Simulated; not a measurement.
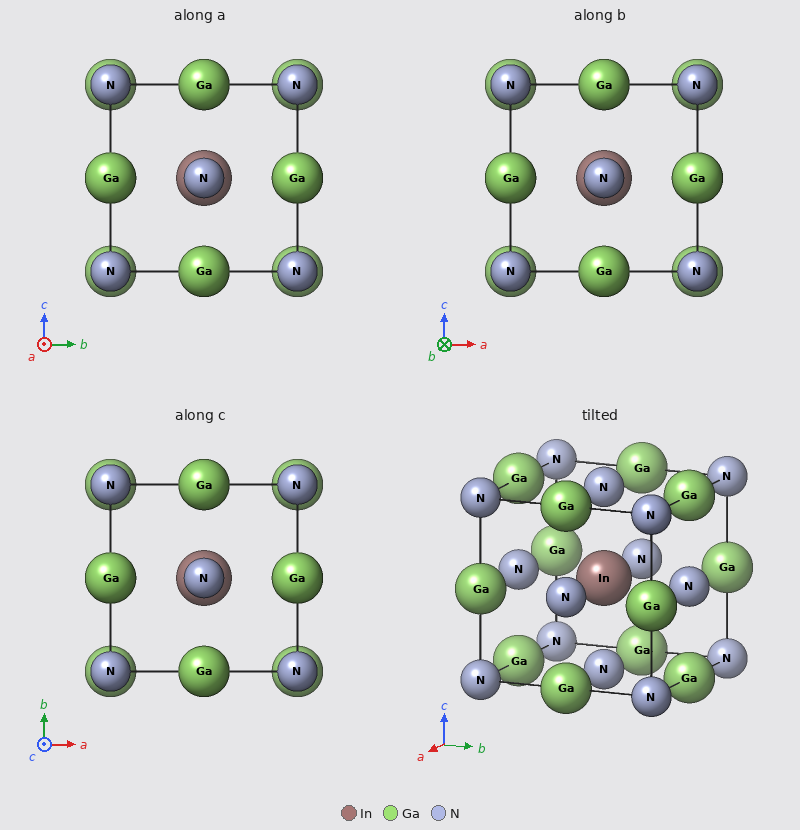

An orthographic spheres-only view of the structure, along the a axis, along the b axis, along the c axis and slightly off an axis. Lines trace the edges of the conventional unit cell.

Lattice parameters: a = 4.4136 Å, b = 4.4136 Å, c = 4.4136 Å, α = 90.000°, β = 90.000°, γ = 90.000°.

### Record the structure as a CIF in P1 with every atom of the cell.

```cif
data_structure
_symmetry_space_group_name_H-M 'P 1'
_symmetry_Int_Tables_number 1
_cell_length_a 4.4136
_cell_length_b 4.4136
_cell_length_c 4.4136
_cell_angle_alpha 90.000
_cell_angle_beta 90.000
_cell_angle_gamma 90.000
_cell_volume 85.98
loop_
_atom_site_label
_atom_site_type_symbol
_atom_site_fract_x
_atom_site_fract_y
_atom_site_fract_z
_atom_site_occupancy
In1 In 0.5000 0.5000 0.5000 1
Ga1 Ga 0.0000 0.5000 0.0000 1
Ga2 Ga 0.0000 0.0000 0.5000 1
Ga3 Ga 0.5000 0.0000 0.0000 1
N1 N 0.5000 0.0000 0.5000 1
N2 N 0.0000 0.0000 0.0000 1
N3 N 0.5000 0.5000 0.0000 1
N4 N 0.0000 0.5000 0.5000 1
```

Provenance: a structure type filled with these elements by a generator (whether the compound takes this form wasn't checked). Earlier steps of the study may have refined or changed the cell and positions. An electronic-structure calculation with the program was run on it.

Time and hardware: the PBE single point behind this (8 atoms in its input) took 8.3 s of wall time on one thread of Intel Xeon Platinum 8259CL (Skylake/Cascade Lake), with a peak memory of 0.44 GiB. The command was `dft run input.yaml --threads 1 --pin off --max-ram 2560MiB --backend cpu --events-out ev --progress --plain --runs-dir out`. The host was shared with other jobs. The program was a development build.
